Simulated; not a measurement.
# Calculations on Al18CO2

**1. Relaxation**

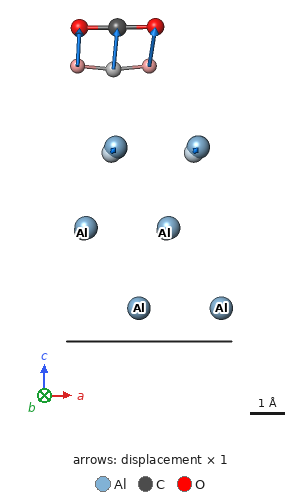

A constrained relaxation of a slab of composition Al18CO2. The starting structure is drawn faded, the final one solid; blue arrows show the displacements, at their true length.

A ball-and-stick model of the cell of the calculation, outlined in the plane, without the vacuum (origin shifted), seen along the b axis.

It is CO2 on Al(111), set down by a guess. The run prepares the start of a later molecular dynamics calculation, from a guessed geometry. 6 atoms are held fixed.

Computed with an electronic-structure code, DFT PBEsol, scalar-relativistic, plane waves, PAW.

Input file:
```yaml
accuracy: low
crystal:
  lattice:
    - [5.727565, 0.0, 0.0]
    - [4.295674, 7.440325, 0.0]
    - [0.0, 0.0, 15.676537]
  atoms:
    - { symbol: Al, position: [0.1666667, 0.1111111, 0.0637896] }
    - { symbol: Al, position: [0.6666667, 0.1111111, 0.0637896] }
    - { symbol: Al, position: [0.1666667, 0.4444444, 0.0637896] }
    - { symbol: Al, position: [0.6666667, 0.4444444, 0.0637896] }
    - { symbol: Al, position: [0.1666667, 0.7777778, 0.0637896] }
    - { symbol: Al, position: [0.6666667, 0.7777778, 0.0637896] }
    - { symbol: Al, position: [-0.1666667, 0.2222222, 0.2129468] }
    - { symbol: Al, position: [0.3333333, 0.2222222, 0.2129468] }
    - { symbol: Al, position: [-0.1666667, 0.5555556, 0.2129468] }
    - { symbol: Al, position: [0.3333333, 0.5555556, 0.2129468] }
    - { symbol: Al, position: [-0.1666667, 0.8888889, 0.2129468] }
    - { symbol: Al, position: [0.3333333, 0.8888889, 0.2129468] }
    - { symbol: Al, position: [0.0, 0.0, 0.362104] }
    - { symbol: Al, position: [0.5, 0.0, 0.362104] }
    - { symbol: Al, position: [0.0, 0.3333333, 0.362104] }
    - { symbol: Al, position: [0.5, 0.3333333, 0.362104] }
    - { symbol: Al, position: [0.0, 0.6666667, 0.362104] }
    - { symbol: Al, position: [0.5, 0.6666667, 0.362104] }
    - { symbol: C, position: [0.5123197, 0.8385737, 0.5222159] }
    - { symbol: O, position: [0.729721, 0.8189415, 0.5285949] }
    - { symbol: O, position: [0.2949185, 0.858206, 0.5285949] }
basis:
  ecutwfc: 420.0
kpoints:
  mp_grid: { grid: [2, 2, 1] }
hamiltonian:
  xc: pbesol
scf:
  occupations: { method: fermi_dirac, width: 0.05 }
  lower_state_search: "off"
relax:
  f_tol: 0.08
  max_steps: 25
  adjacent_minimum: "off"
  constraints: [{ sites: [0, 1, 2, 3, 4, 5] }]
```

Run as
```bash
dft run input.yaml --threads 1 --pin off --max-ram 3072MiB --backend cpu --events-out ev --progress --plain --runs-dir out
```

### What happened in the run?

The largest move is that of O20, 1.41 Å at 33° to the normal (+c side). By element the largest moves are O 1.41 Å, C 1.27 Å, Al 0.23 Å. The cell stays as it was. Some distances before and after: C19–O20 1.174 → 1.169 Å. Among the angles between lasting bonds that change: O20–C19–O21 170.2° → 179.4°. After 13 accepted moves (18 points after the start) the energy has fallen by 0.487 eV per cell of the calculation. The largest force component left free by the constraints goes from 0.46 to 0.05 eV/Å. The line search rejected the trial steps at points 11, 16, 17 of the run, counted from 0. 2 steps only repeated the SCF at the same geometry. The forces were under the threshold at step 5 (counted from 0), but the run went on from there. Cost: 2.5 min on 1 thread of Arm Neoverse V1, on a shared host, peak memory 0.74 GiB.

Limits of the set-up: the k-point mesh may be coarse for a cell with partly filled bands; the program's low-accuracy preset was used; the periodic images lie only 5.7 Å apart, so the values are limited by the cell's size.

**2. Dynamics**

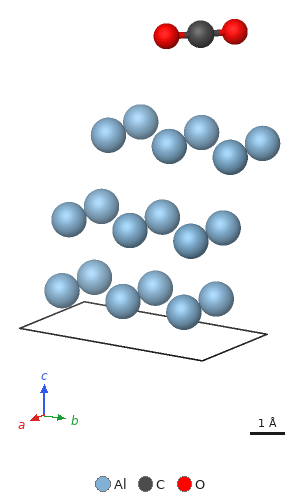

Starting frame of a dynamics run of CO2 on Al(111) (21 atoms in the cell). Style: ball-and-stick. Shown: the simulation cell, with the vacuum cut short, slightly off an axis. Bonds to atoms that aren't drawn are left out.

The calculation used DFT PBEsol, scalar-relativistic, plane waves, PAW.

Input
```yaml
accuracy: low
crystal:
  lattice:
    - [5.727565, 0.0, 0.0]
    - [4.295674, 7.440325, 0.0]
    - [0.0, 0.0, 15.676537]
  atoms:
    - { symbol: Al, position: [0.1666667, 0.1111111, 0.0637896] }
    - { symbol: Al, position: [0.6666667, 0.1111111, 0.0637896] }
    - { symbol: Al, position: [0.1666667, 0.4444444, 0.0637896] }
    - { symbol: Al, position: [0.6666667, 0.4444444, 0.0637896] }
    - { symbol: Al, position: [0.1666667, 0.7777778, 0.0637896] }
    - { symbol: Al, position: [0.6666667, 0.7777778, 0.0637896] }
    - { symbol: Al, position: [-0.15336804, 0.21307138, 0.21811764] }
    - { symbol: Al, position: [0.34611413, 0.2134235, 0.21800154] }
    - { symbol: Al, position: [-0.15300413, 0.54642957, 0.21806228] }
    - { symbol: Al, position: [0.34599919, 0.54641164, 0.21815884] }
    - { symbol: Al, position: [-0.15341902, 0.87993377, 0.21815762] }
    - { symbol: Al, position: [0.3463179, 0.87959042, 0.21817056] }
    - { symbol: Al, position: [0.02635499, -0.01820064, 0.3729813] }
    - { symbol: Al, position: [0.52640982, -0.0180605, 0.37177145] }
    - { symbol: Al, position: [0.02647112, 0.3149865, 0.37260759] }
    - { symbol: Al, position: [0.5262944, 0.3150662, 0.3725011] }
    - { symbol: Al, position: [0.0266917, 0.64810308, 0.37313555] }
    - { symbol: Al, position: [0.52586366, 0.64834799, 0.37189307] }
    - { symbol: C, position: [0.53686413, 0.82367934, 0.60247403] }
    - { symbol: O, position: [0.76728804, 0.71849227, 0.60377224] }
    - { symbol: O, position: [0.30640073, 0.92889527, 0.60193664] }
basis:
  ecutwfc: 420.0
kpoints:
  mp_grid: { grid: [2, 2, 1] }
hamiltonian:
  xc: pbesol
scf:
  occupations: { method: fermi_dirac, width: 0.05 }
  lower_state_search: "off"
md:
  timestep: 1
  n_steps: 130
  ensemble: nve
  temperature: 1000.0
  initial_velocities: maxwell_boltzmann
  seed: 446891
  constraints: [{ sites: [0, 1, 2, 3, 4, 5] }]
```

Run as
```bash
dft run input.yaml --threads 1 --pin off --max-ram 3072MiB --backend cpu --events-out ev --progress --plain --runs-dir out
```

Q: Predict how the run goes.

A: The mean temperature in the second half is 512 K (standard deviation 97 K). The first frame carries almost no forces, so kinetic energy first flows into potential energy: the temperature drops from 1000 to 603 K within 19 fs, and without a thermostat its mean stays below the start. The potential energy in the second half lies on average 45.2 meV per atom above the first frame. Root-mean-square distances from the starting positions over the second half, with the common drift of all atoms taken out: O 1.05 Å, C 0.73 Å, Al 0.44 Å. Against the typical shortest distance between atoms in the first frame, about 2.9 Å, the C and O atoms make wide excursions, while the Al atoms stay at their sites; the run is too short to say whether this is diffusion.

Along the run (each row but the first and the last is the mean over the interval that it begins):

| time (fs) | potential energy (meV/atom) | T (K) |
| --- | --- | --- |
| 0.0 | 0.0 | 1000 |
| 16.0 | 40.0 | 569 |
| 32.0 | 51.1 | 448 |
| 48.0 | 33.4 | 640 |
| 64.0 | 34.6 | 627 |
| 80.0 | 49.3 | 468 |
| 96.0 | 56.1 | 395 |
| 112.0 | 41.7 | 550 |
| 128.0 | 36.4 | 606 |

The paths of the atoms:

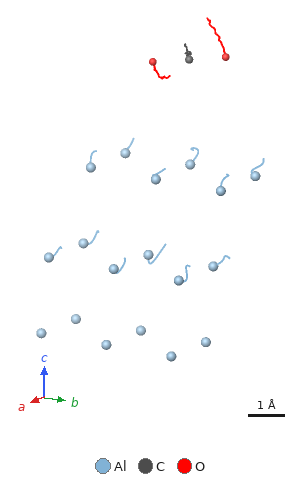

Limits of the set-up: the k-point mesh may be coarse for a cell with partly filled bands; the program's low-accuracy preset was used; the periodic images lie only 5.7 Å apart, so the values are limited by the cell's size.

**3. Energy conservation**

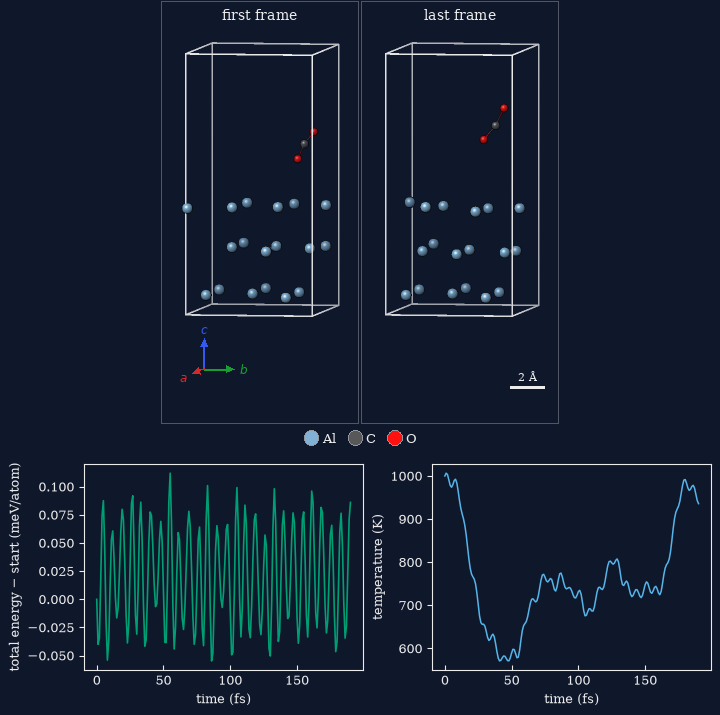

Molecular dynamics of CO2 on Al(111) (21 atoms in the cell), 190 fs long. It starts from the last geometry of an earlier run, with fresh velocities. A ball-and-stick model of the reduced simulation cell, seen slightly off an axis. Bonds to atoms that aren't drawn are left out. Lengths and directions refer to the drawn axes.

Theory: DFT PBEsol, scalar-relativistic, plane waves, PAW. Run with plane-wave cutoff 420 eV; k-point mesh 2 × 2 × 1; Fermi-Dirac smearing 0.05 eV; low-accuracy preset; 6 atoms held fixed; constant energy (NVE); velocities drawn for 1000 K; time step 1 fs.

### Check the integration.

The total energy stays between −0.055 and 0.11 meV per atom of its start. A straight-line fit has a slope that amounts to +0.0037 meV per atom over 190 fs (under 0.1 % of the mean kinetic energy), and the ripple about it is 0.4 % of the kinetic energy's fluctuation. With a drift under 2 % and a ripple under 7 %, the integration is accurate. The mean temperature in the second half is 788 K (standard deviation 92 K). The potential energy in the second half lies on average 19.6 meV per atom above the first frame.

Limits of the set-up: the k-point mesh may be coarse for a cell with partly filled bands; the program's low-accuracy preset was used; the periodic images lie only 5.7 Å apart, so the values are limited by the cell's size.
